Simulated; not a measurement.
Input file:

```
crystal:
  lattice:
    - [0.0, 2.8389246378, 2.8389246378]
    - [2.8389246378, 0.0, 2.8389246378]
    - [2.8389246378, 2.8389246378, 0.0]
  atoms:
    - { symbol: Al, position: [0.0, 0.0, 0.0] }
    - { symbol: As, position: [0.25, 0.25, 0.25] }
kpoints:
  mp_grid: { grid: [8, 8, 8] }
  band_path:
    path:
      - [0.0, 0.0, 0.0]
      - [-0.5, -0.5, 0.0]
      - [-0.375, -0.375, 0.25]
      - [-0.375, 0.0, 0.375]
      - [0.0, 0.0, 0.5]
      - [-0.5, -0.25, 0.25]
      - [0.0, 0.5, 0.5]
    npoints: 1
hamiltonian:
  xc: r2scan
scf:
  occupations: { method: fixed }
  n_extra_bands: 4
output:
  forces: true
  stress: true
  eigenvalues: true
  write_density: true
  write_potential: true
  elf: true
  volumetric_format: npy
```

Run with:

```sh
dft run input.yaml --threads 4 --pin off --max-ram 4608MiB --backend cpu --events-out ev --progress --plain --runs-dir out
```

Below, planes, directions and counts refer to the conventional cell (a = 5.68 Å, b = 5.68 Å, c = 5.68 Å, α = 90.00°, β = 90.00°, γ = 90.00°).

Space group F-43m; started from the zincblende prototype, which need not be the ambient phase.

All numbers below come from DFT, r2SCAN, plane waves, PAW.

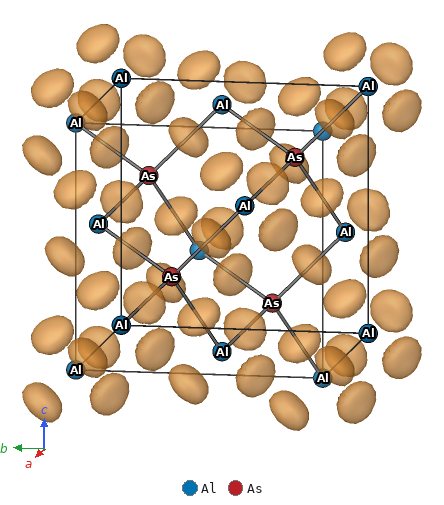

AlAs. Isosurface of the electron localisation function at 0.85 (orange), seen at an oblique angle. Core shells and regions of very low density are left out. Sticks mark near contacts.

In a PAW calculation such maps are meaningful between the atoms, not at the nuclei.

Where are the electrons localised?

Answer. The ELF exceeds this value in 16 regions between bonded Al–As atoms (shared pairs), counted in one cell of 8 atoms. Regions shared between cells count once. Profiles from the grid: Al–As (2.46 Å): the ELF peaks at about 0.95 between the atoms: a shared electron pair.

The r2SCAN single point behind this (2 atoms in its input) took 1.8 s of wall time on 4 threads of Arm Neoverse V1, with a peak memory of 0.43 GiB. The host was shared, so the time is rough. The program was a development build.
